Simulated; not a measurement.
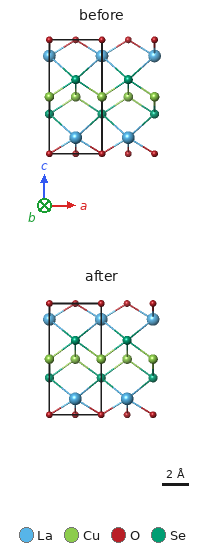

The structure of a crystal of LaCuSeO (a generated structure, set up in P4/nmm) (coarse preliminary run) before (top) and after (bottom) a relaxation, at one scale.

A ball-and-stick model of the cell of the calculation, repeated 2 × 1 × 1 with one cell outlined, seen along the b axis.

Level of theory: DFT PBEsol, scalar-relativistic, plane waves, PAW.

Input
```yaml
crystal:
  lattice:
    - [4.07876395, 0.0, 0.0]
    - [0.0, 4.07876395, 0.0]
    - [0.0, 0.0, 8.83479478]
  atoms:
    - { symbol: La, position: [0.5, 0.0, 0.1415] }
    - { symbol: La, position: [0.0, 0.5, 0.8585] }
    - { symbol: Cu, position: [0.0, 0.0, 0.5] }
    - { symbol: Cu, position: [0.5, 0.5, 0.5] }
    - { symbol: O, position: [0.0, 0.0, 0.0] }
    - { symbol: O, position: [0.5, 0.5, 0.0] }
    - { symbol: Se, position: [0.5, 0.0, 0.6512] }
    - { symbol: Se, position: [0.0, 0.5, 0.3488] }
basis:
  ecutwfc: 420
kpoints:
  mp_grid: { grid: [6, 6, 2] }
hamiltonian:
  xc: pbesol
scf:
  occupations: { method: gaussian, width: 0.1 }
output:
  forces: true
  stress: true
  eigenvalues: true
relax:
  adjacent_minimum: "off"
  f_tol: 0.05
  max_steps: 80
  cell: { stress_tol: 0.5 }
```

Run as
```bash
dft run input.yaml --threads 8 --pin off --max-ram 14336MiB --backend cpu --events-out ev --progress --plain --runs-dir out
```

### What changed between the two?

After 4 accepted moves (5 points after the start) the energy has fallen by 30.9 meV per atom. Largest force component: 1.1 eV/Å at the start, 0.0071 eV/Å at the end. Pressure: −3.07 GPa at the start and −0.06 GPa at the end. The SCF was repeated once at an unchanged geometry on a basis and grid sized afresh for the cell, which shifted the energy by 0.9 meV per atom at most. The largest moves relative to the cell, 0.15 Å, are those of Se7 and Se8. Se7 goes along +c. Largest moves by element: Se 0.15 Å, La 0.01 Å. O and Cu stay in place. The drawn cell changes as follows: a = b 4.079 → 4.019 Å (−1.5 %), c 8.835 → 8.629 Å (−2.3 %); the volume changes by −5.2 %. Some distances before and after: La1–Se7 4.332 → 4.090 Å, La1–Se8 3.416 → 3.275 Å, Cu3–Se7 2.438 → 2.481 Å, La1–O5 2.392 → 2.357 Å. Among the angles between lasting bonds that change: Se7–Cu3–Se7 113.5° → 108.2°, Se7–Cu3–Se8 107.5° → 110.1°. The space group stays P4/nmm (No. 129). Cost: 15 s on 8 threads of Arm Neoverse V2, on a shared host, peak memory 0.86 GiB.
